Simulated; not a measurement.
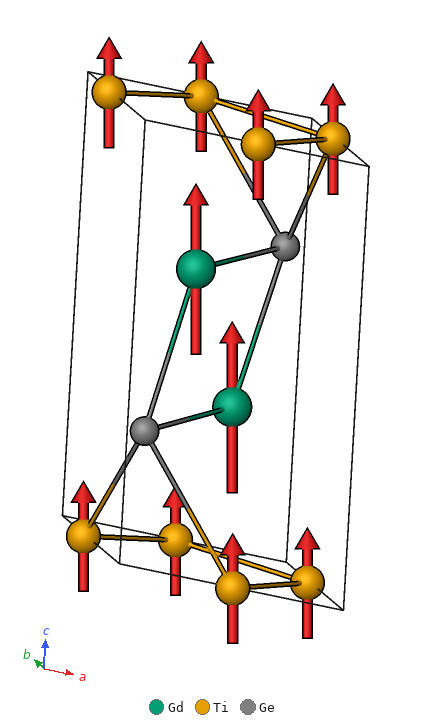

The figure gives a ball-and-stick picture of the atoms, viewed slightly off an axis. The outline marks the cell (the run's own, in a reduced setting). Arrows are the site magnetic moments above 0.25 μB; longer means larger, and red and blue are up and down (without spin-orbit coupling the axis itself is arbitrary).

This is the lowest state found for GdTiGe. Theory: DFT, PAW plane waves, PBE+U. Numerical settings: plane-wave cutoff 420 eV, k-points about 0.33 Å⁻¹ apart, Fermi-Dirac smearing of 0.1 eV, U_eff = 3.19 eV on Gd f, collinear spins.

### Characterise the magnetic order.

Ferromagnetic (within this cell). Site moments: 2 Gd +7.1 μB and 2 Ti +0.8 to +0.9 μB. The net spin moment of the whole cell is 17.2 μB, including what lies between the atoms and on sites without an arrow.

Origin: a known structure type with the cell strained and the atoms shaken on purpose; unrelaxed. It was run through an electronic-structure code as a DFT input.

At this level of theory the cell isn't at rest (force components up to 2.2 eV/Å), so its distances can differ from those at equilibrium, the more so the softer the solid, and its magnetic state may change on relaxation.

The run behind this (6 atoms in its input) needed 61 s of wall time on one thread (processor not recorded). The program was a development build.
